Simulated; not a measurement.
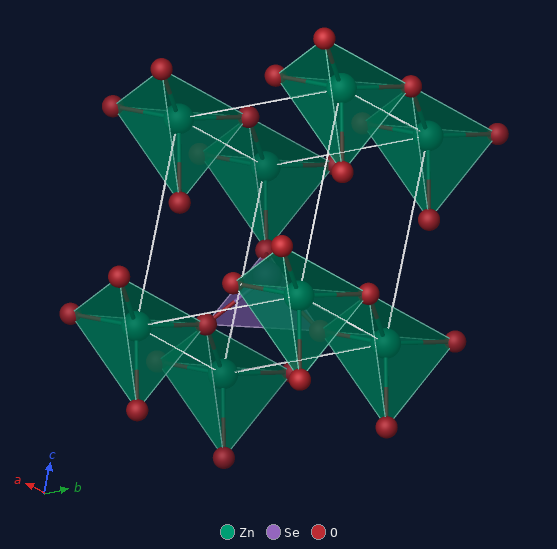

Drawn in the polyhedral manner and seen from a general direction. The parallelepiped is the unit cell. Some atoms of the next cells are drawn as well.

ZnSeO$_{3}$, a = 3.70 Å, b = 4.78 Å, c = 4.80 Å, α = 74.96°, β = 82.40°, γ = 82.65°.

Level of theory and settings: DFT r2SCAN, scalar-relativistic, plane waves, PAW, a basis cut at 500 eV, k-points on a 6×6×6 grid, Gaussian smearing of 0.02 eV, no spin polarisation.

Question: Predict the gap.

Answer: An insulator at this level, with a gap of 4.23 eV, indirect; the smallest direct gap is 4.61 eV.

Source of the structure: a structure type filled with these elements by a generator (whether the compound takes this form wasn't checked). Earlier steps of the study, as a rule a relaxation of our own, may have changed the cell and positions, so they can lie some per cent off the listed ones. It was run through an electronic-structure code as a DFT input.

Time and hardware: the run behind this (5 atoms in its input, 2 SCF iterations) took 4.2 min of wall time on one thread of Intel Xeon at 2.5 GHz (Skylake/Cascade Lake), with a peak memory of 0.62 GiB. The host was shared with other jobs. The program was a development build.
